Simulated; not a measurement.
# The graphene monolayer under a gate

How does the graphene monolayer take up charge from its gate?

Program: an electronic-structure code. Level of theory: plane-wave DFT, PBEsol-D3(BJ), built-in PAW. Results are calculated unless marked as measured.

## 1. The structure

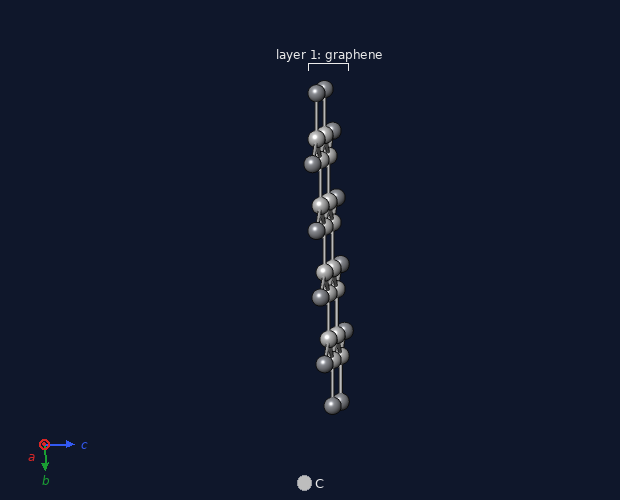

The starting structure, seen from the side, with the c axis across the page (carbon light grey). 2×4×1 cells are drawn. Some periodic images of atoms are drawn too.

The cell holds 2 atoms: 2 C. Cell: a = 2.467 Å, b = 2.467 Å, c = 31.000 Å, α = 90.0°, β = 90.0°, γ = 120.0°. Vacuum lies along c.

## 2. Relaxing the slab

The starting cell is a guess, so the in-plane lattice and the atoms are relaxed first, with the slab cut off from its images along the normal.

input.yaml reads:

```yaml
crystal:
  lattice:
    - [2.467, 0.0, 0.0]
    - [-1.2335, 2.1364846711, 0.0]
    - [0.0, 0.0, 31.0]
  atoms:
    - { symbol: C, position: [0.6666666667, 0.3333333333, 0.5] }
    - { symbol: C, position: [0.3333333333, 0.6666666667, 0.5] }
  periodic: [true, true, false]
kpoints:
  mp_grid: { grid: [18, 18, 1] }
hamiltonian:
  xc: pbesol
  dispersion: d3bj
scf:
  occupations: { method: fermi_dirac, width: 0.05 }
  convergence: { dr2_threshold: 1.0e-09 }
relax:
  f_tol: 0.004
  max_steps: 90
  cell: {}
output:
  write_potential: true
  write_density: true
  volumetric_format: npy
```

Launch:

```bash
$ dft run input.yaml --threads 4 --pin off --max-ram 6144MiB --backend cpu --events-out ev --progress --plain --runs-dir out
```

Numbers of over 12 decimals in the logs are rounded to 6 here.

Log:

```text
Warning: relax.cell: scf.convergence.dr2_threshold = 1e-9 eV is looser than the 2e-10 eV advised for a relaxation that steers and ends on the stress (1e-10 eV for each atom of the cell: 2). What an SCF threshold leaves in a stress goes as its square root, and in the free energy as the threshold itself, and one threshold admits the most on a small cell: [figures from the program's tests cut] Set scf.convergence.dr2_threshold to 2e-10 eV or tighter. The threshold is an SCF's pass mark: one that does not reach it within its budget of iterations ends unconverged, or closes short of it on a stop that the run arms, and scf.convergence.dr2_threshold's page says what that costs each kind of run
Engine: dft, aarch64-unknown-linux-gnu
Pseudopotentials: kind: paw
Pseudopotential: C, paw, valence charge 4, recommended cutoff 420 eV (normal), C.paw
Functional definition: PBEsol
  exchange = pbesol_x
  correlation = pbesol_c
Crystal: 2 atoms, lattice volume = 163.392 Å³
Basis set: ecut = 420 eV, 3073 PW (Γ), exchange–correlation on 36×36×432 points (8 copies of the dense FFT grid, shifted against one another)
Bands: 8, of which v1, the nominal top of the filled ones, is band 4 counted from 1 (3 counted from 0)
Symmetry: 24 space group operations
Space group: P6/mmm (ITA 191), of the structure as read, at distance tolerance 5.5e-5 Å
k-points: 37 of 324
Non-local potential: C, projectors of the file, l = 0: 2, l = 1: 2, l = 2: 1
PAW form: soft (Blöchl's): semilocal exchange-correlation on the pseudo side does not see the compensation charge
PAW frozen core: C, regenerated for the run's functional, and the local potential with it (the file was generated under x = pbe(κ = 0.804, μ = 0.219515), c = pbe(β = 0.066725))
PAW one-centre angular grid: C, 110 points (default); XC on 64 Gauss nodes
Initial density: superposition of atomic densities (neutral atoms: chi_scale 0, normalization atom), corrected by the library's trained network
Initial wavefunctions: pseudopotential atomic-orbital guess
Functional: x = pbesol(κ = 0.804, μ = 0.123457), c = pbesol(β = 0.046)
SCF iter   1: F=—  HF=-493.468207 eV  |F-HF|=—  |Δ(HF+E_count)|=         —  Δρ=1.46e-3  dr2=1.78e-3  ethr=1.77e-3  ⟨swp⟩=8.5  Hψ=2980  notcnv=0
preconditioner: auto → LDOS  [metal: Δε(μ)=0.000 eV  Ē_g=16.174 eV  σ=0.050 eV  W_gap=0.00  n_scr=16 (ndim 8)  ℏωp=8.2 eV  f_vac=0.847  D(μ)=0.12/eV (n_scr^D=2)  β→1.0]
SCF iter   2: F=—  HF=-493.469709 eV  |F-HF|=—  |Δ(HF+E_count)|=   1.50e-3  Δρ=1.83e-4  dr2=3.27e-5  ethr=2.22e-5  ⟨swp⟩=4.6  Hψ=1155  notcnv=0
SCF iter   3: F=—  HF=-493.469714 eV  |F-HF|=—  |Δ(HF+E_count)|=   4.65e-6  Δρ=2.09e-5  dr2=1.92e-7  ethr=4.09e-7  ⟨swp⟩=2.8  Hψ=611  notcnv=0
SCF iter   4: F=—  HF=-493.469721 eV  |F-HF|=—  |Δ(HF+E_count)|=   7.64e-6  Δρ=2.33e-6  dr2=6.17e-9  ethr=2.40e-9  ⟨swp⟩=3.3  Hψ=568  notcnv=0
iter 5 did not close the SCF: its close was put off for the readings that it lacked (scf_convergence_deferred on its scf_iter line)
SCF iter   5: F=-493.469721 eV  HF=-493.469721 eV  |F-HF|=1.08e-8  |Δ(HF+E_count)|=   7.91e-9  Δρ=3.65e-7  dr2=2.08e-10  ethr=7.72e-11  ⟨swp⟩=2.8  Hψ=490  notcnv=0
SCF iter   6: F=-493.469721 eV  HF=-493.469721 eV  |F-HF|=1.50e-10  |Δ(HF+E_count)|=   1.07e-8  Δρ=4.40e-8  dr2=2.35e-12  ethr=2.60e-12  ⟨swp⟩=7.0  Hψ=1789  notcnv=0
SCF 1 converged in 6 iterations: F = -493.469721 eV  dr2 = 2.35e-12
  greatest PAW one-centre occupation: 0.670 electrons in one spin orbital (limit 2), on the C atom at site 1 (counted from 0), in its partial waves of l = 0
relax step   1: F+E_penalty+E_count = -493.46972146 eV  Δ(F+E_penalty+E_count) = +0.000e0 eV  max|allowed force component| = 5.366e-16 eV/Å  Δτ_max = 0.0000 Å  P = -1.464 N/m  Ω = 163.392 Å³  fix = [c, alpha, beta]  reactions: c -0.000 N/m  (6 SCF iters, accepted)
Crystal: 2 atoms, lattice volume = 162.694 Å³
Basis set: ecut = 420 eV, 3061 PW (Γ), exchange–correlation on 36×36×432 points (8 copies of the dense FFT grid, shifted against one another)
Initial density: handed on by an earlier stage of this run
Initial wavefunctions: those handed on with the density
iter 1 solved again at ethr=4.92e-6 eV; its pass at ethr=3.10e-3 eV (dr2=3.93e-4 eV) is discarded
SCF iter   1: F=—  HF=-493.471544 eV  |F-HF|=—  |Δ(HF+E_count)|=         —  Δρ=4.67e-4  dr2=3.90e-4  ethr=4.92e-6  ⟨swp⟩=2.6  Hψ=2126  notcnv=0
preconditioner: auto → LDOS  [metal: Δε(μ)=0.000 eV  Ē_g=16.270 eV  σ=0.050 eV  W_gap=0.00  n_scr=16 (ndim 8)  ℏωp=8.2 eV  f_vac=0.858  D(μ)=0.12/eV (n_scr^D=2)  β→1.0]
SCF iter   2: F=—  HF=-493.471383 eV  |F-HF|=—  |Δ(HF+E_count)|=   1.61e-4  Δρ=1.87e-4  dr2=5.89e-5  ethr=4.88e-6  ⟨swp⟩=2.6  Hψ=631  notcnv=0
SCF iter   3: F=—  HF=-493.471378 eV  |F-HF|=—  |Δ(HF+E_count)|=   5.28e-6  Δρ=7.39e-6  dr2=8.20e-8  ethr=7.37e-7  ⟨swp⟩=3.1  Hψ=684  notcnv=0
SCF iter   4: F=—  HF=-493.471385 eV  |F-HF|=—  |Δ(HF+E_count)|=   7.36e-6  Δρ=1.21e-6  dr2=3.30e-9  ethr=1.03e-9  ⟨swp⟩=3.2  Hψ=558  notcnv=0
SCF iter   5: F=-493.471385 eV  HF=-493.471385 eV  |F-HF|=2.10e-10  |Δ(HF+E_count)|=   2.03e-8  Δρ=2.67e-7  dr2=1.38e-10  ethr=1.25e-11  ⟨swp⟩=10.1  Hψ=1673  notcnv=0
SCF 2 converged in 5 iterations: F = -493.471385 eV  dr2 = 1.38e-10
  greatest PAW one-centre occupation: 0.672 electrons in one spin orbital (limit 2), on the C atom at site 1 (counted from 0), in its partial waves of l = 0
relax step   2: F+E_penalty+E_count = -493.47138548 eV  Δ(F+E_penalty+E_count) = -1.664e-3 eV  max|allowed force component| = 5.551e-16 eV/Å  Δτ_max = 0.0000 Å  P = -0.550 N/m  Ω = 162.694 Å³  energy of the carried Pulay correction = +2.461e-4 eV  fix = [c, alpha, beta]  reactions: c -0.000 N/m  (5 SCF iters, accepted)
Crystal: 2 atoms, lattice volume = 162.276 Å³
Basis set: ecut = 420 eV, 3049 PW (Γ), exchange–correlation on 36×36×432 points (8 copies of the dense FFT grid, shifted against one another)
iter 1 solved again at ethr=1.79e-6 eV; its pass at ethr=3.10e-3 eV (dr2=1.43e-4 eV) is discarded
SCF iter   1: F=—  HF=-493.471812 eV  |F-HF|=—  |Δ(HF+E_count)|=         —  Δρ=2.82e-4  dr2=1.42e-4  ethr=1.79e-6  ⟨swp⟩=2.5  Hψ=2098  notcnv=0
preconditioner: auto → LDOS  [metal: Δε(μ)=0.000 eV  Ē_g=16.275 eV  σ=0.050 eV  W_gap=0.00  n_scr=16 (ndim 8)  ℏωp=8.2 eV  f_vac=0.859  D(μ)=0.12/eV (n_scr^D=2)  β→1.0]
SCF iter   2: F=—  HF=-493.471750 eV  |F-HF|=—  |Δ(HF+E_count)|=   6.14e-5  Δρ=1.13e-4  dr2=2.13e-5  ethr=1.77e-6  ⟨swp⟩=2.4  Hψ=607  notcnv=0
SCF iter   3: F=—  HF=-493.471755 eV  |F-HF|=—  |Δ(HF+E_count)|=   4.73e-6  Δρ=4.44e-6  dr2=2.92e-8  ethr=2.66e-7  ⟨swp⟩=2.9  Hψ=631  notcnv=0
SCF iter   4: F=—  HF=-493.471762 eV  |F-HF|=—  |Δ(HF+E_count)|=   7.47e-6  Δρ=6.53e-7  dr2=1.03e-9  ethr=1.25e-11  ⟨swp⟩=11.5  Hψ=1872  notcnv=0
SCF iter   5: F=-493.471762 eV  HF=-493.471762 eV  |F-HF|=7.58e-11  |Δ(HF+E_count)|=   1.01e-8  Δρ=1.59e-7  dr2=6.04e-11  ethr=1.25e-11  ⟨swp⟩=8.8  Hψ=1499  notcnv=0
SCF 3 converged in 5 iterations: F = -493.471762 eV  dr2 = 6.04e-11
relax step   3: F+E_penalty+E_count = -493.47176246 eV  Δ(F+E_penalty+E_count) = -3.770e-4 eV  max|allowed force component| = 2.405e-16 eV/Å  Δτ_max = 0.0000 Å  P = +0.007 N/m  Ω = 162.276 Å³  energy of the carried Pulay correction = +3.940e-4 eV  fix = [c, alpha, beta]  reactions: c +0.000 N/m  (5 SCF iters, accepted)
Initial wavefunctions: pseudopotential atomic-orbital guess (no wavefunctions were taken with the density)
iter 1 solved again at ethr=4.09e-7 eV; its pass at ethr=3.10e-3 eV (dr2=3.27e-5 eV) is discarded
SCF iter   1: F=—  HF=-493.471367 eV  |F-HF|=—  |Δ(HF+E_count)|=         —  Δρ=1.32e-5  dr2=3.75e-8  ethr=4.09e-7  ⟨swp⟩=5.0  Hψ=4264  notcnv=0
eigensolver tolerance schedule: the retry pair's looser diagonalisation over-reported the residual by 872.65 of it (diagonalisation noise at 0.13 of the residual, at the tolerance the schedule requests for it); recorded, not acted on — ethr = c·dr2/N_el stays at c = 1.0e-1
preconditioner: auto → LDOS  [metal: Δε(μ)=0.000 eV  Ē_g=16.252 eV  σ=0.050 eV  W_gap=0.00  n_scr=16 (ndim 8)  ℏωp=8.2 eV  f_vac=0.859  D(μ)=0.12/eV (n_scr^D=2)  β→1.0]
SCF iter   2: F=—  HF=-493.471377 eV  |F-HF|=—  |Δ(HF+E_count)|=   1.03e-5  Δρ=8.74e-7  dr2=8.01e-10  ethr=1.25e-11  ⟨swp⟩=15.0  Hψ=3147  notcnv=0
SCF iter   3: F=-493.471377 eV  HF=-493.471377 eV  |F-HF|=1.04e-9  |Δ(HF+E_count)|=   5.36e-9  Δρ=1.96e-7  dr2=5.94e-11  ethr=1.00e-11  ⟨swp⟩=8.1  Hψ=2094  notcnv=0
SCF 4 converged in 3 iterations: F = -493.471377 eV  dr2 = 5.94e-11
relax step   4: F+E_penalty+E_count = -493.47137715 eV  Δ(F+E_penalty+E_count) = +3.853e-4 eV  max|allowed force component| = 2.220e-16 eV/Å  Δτ_max = 0.0000 Å  P = -0.006 N/m  Ω = 162.276 Å³  fix = [c, alpha, beta]  reactions: c -0.000 N/m  stress off target by 5.91e-3 N/m on what of the cell is left free  SCF on the basis re-selected at this cell (its energy is not comparable with the rows above)  (3 SCF iters)
basis re-selected at this cell: Δ(F+E_penalty+E_count) = +3.853e-4 eV, ΔP = -0.013 N/m vs the last step (what re-selecting the basis moved, of the pressure what is left beyond the Pulay correction that the steps carried, after the strain that the cell walked since its last selection, with what the two solves' SCF thresholds leave and, on support functions, any second-order correction that the steps lacked; it is no m [...]
WARN: The output density's exchange-correlation potential varies sharply where the density is thin. Do not read a vacuum level from v_tot or v_xc, or from such a field of the output density. On a cell that repeats whose density bears no net charge and no dipole along the vacuum's axis use v_es (v_loc + v_h of the components); under efield.dipole_correction with no amplitude use v_es + v_field, which holds any externa [...]
SCF converged after 3 iterations
Free energy (F): -493.471377 eV
Harris-Foulkes:  -493.471377 eV  (|F-HF|=1.04e-9)
Internal energy: -493.470521 eV  (E = F + TS)
E sigma→0 (E₀):  -493.470949 eV
Entropy (-TS):   -0.000856 eV (-0.428 meV/atom)
Fermi energy:    -4.306583 eV
--- Per-component energies (eV) ---
  E_band       = -107.751138
  E_kinetic    = 181.668695
  E_local      = -8169.550859  (includes V_loc(G=0)·N_el)
  E_nonlocal   = 54.840017
  E_hartree    = 3978.715506
  E_xc         = -95.144255
  E_vxc        = -118.228356  (∫ρ·V_xc dr)
  E_paw        = -190.968611  (= ΣΔE_a)
  E_vpaw       = -13.911933  (= ΣTr[D̂ρ^β])
  E_aug_tail   = 0.000016  (compensation charges beyond the density's cutoff)
  E_ewald      = 3747.024931
  E_disp       = -0.098163  (pairwise vdW)
  E_core_change = 0.042201  (= ΣΔE_core)
  E_smearing   = -0.000856  (= −TS)
  E_closure    = 0.000000  (closes the sum)
  Σ components = -493.471377   (vs F -493.471377, Δ=0.00e0)
--- Forces (eV/Å), atoms counted from 1 ---
  atom   1  C      0.00000000     0.00000000     0.00000000
  atom   2  C      0.00000000    -0.00000000    -0.00000000
  max |Σ_I F_I| component: 2.22e-16 eV/Å
--- 2D stress c σ (N/m, compression-positive) ---
       -0.005915      -0.000000       0.000000
       -0.000000      -0.005915       0.000000
        0.000000       0.000000      -0.000000
  P = ½ c Tr σ = -0.0059 N/m
--- Band table (eV; the first three rows and the last of 37) ---
  k-point 0: bands = ["-23.8621", "-12.0178", "-7.3109", "-7.3109", "-0.9292", "-0.1726", "0.2200", "0.3551"]
  k-point 1: bands = ["-23.7889", "-11.9296", "-7.6096", "-7.4703", "-0.8298", "-0.0714", "0.3222", "0.4570"]
  k-point 2: bands = ["-23.5693", "-11.6662", "-8.4307", "-7.8934", "-0.5317", "0.2321", "0.6286", "0.7626"]
  k-point 36: bands = ["-16.8715", "-16.8715", "-14.9822", "-4.3066", "-4.3066", "6.2114", "8.6851", "8.6851"]
  the weakly bound empty levels are not read free of the cell's end (no_gap_told)
--- Relaxed structure (3 steps of the walk, 3 accepted, 1 SCFs on fresh bases) ---
  F+E_penalty+E_count = -493.47137715 eV   max|allowed force component| = 2.220e-16 eV/Å   (the final SCF, on the basis selected at the relaxed cell)
  cell:  # Å, volume = 162.2755 Å³
    - [2.458557, 0, 0]
    - [-1.229279, 2.129173, 0]
    - [0, 0, 31.0]
  atoms:
    - { symbol: C, position: [0.666667, 0.333333, 0.500000] }
    - { symbol: C, position: [0.333333, 0.666667, 0.500000] }
```

The job ended after 2.9 s (4 threads of Arm Neoverse V1, shared host; peak memory 0.43 GiB).

Step by step:

| step | energy less that of the first step (eV) | largest force component (eV/Å) | volume (Å³) |
| --- | --- | --- | --- |
| 1 | 0.0000 | 0.0000 | 163.39 |
| 2 | -0.0017 | 0.0000 | 162.69 |
| 3 | -0.0020 | 0.0000 | 162.28 |
| 4* | -0.0017 | 0.0000 | 162.28 |

Relaxation steps marked * repeat the geometry before them on a plane-wave basis chosen anew for their cell, so energy and pressure can jump there.

The run keeps the 24 symmetry operations that it works with, so distortions that break them were not tested.

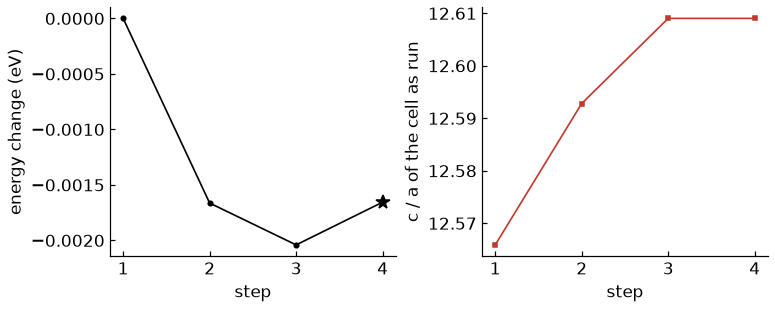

Energy and cell shape along the relaxation. Stars mark steps on a basis chosen anew.

| cell as run | before | after | change |
| --- | --- | --- | --- |
| a (Å) | 2.467 | 2.459 | -0.3 % |
| b (Å) | 2.467 | 2.459 | -0.3 % |

Final coordinates:

```xyz
2
Lattice="2.4586 0.0000 0.0000 -1.2293 2.1292 0.0000 0.0000 0.0000 31.0000" Properties=species:S:1:pos:R:3
C     1.2293    0.7097   15.5000
C     0.0000    1.4194   15.5000
```

Numbers from this step:

* energy at zero smearing: -493.4709 eV

The lattice constant a goes from 2.467 to 2.459 Å.

(Part 1 of 4 ends here.)

[Logs are printed without paths, hosts, clocks, repeated set-up lines and the standing remarks that a program may print on its own settings, such as how far it seeks lower states.]

[Hosts, paths, dates, database ids (printed as entryN), source tags and the programs' standing remarks are cut or masked in the printed files.]

[Maps of the electrostatic potential energy from the program leave out the sawtooth potential of an applied field or a dipole correction, so their vacuum need not be flat; planar profiles and work functions include it.]
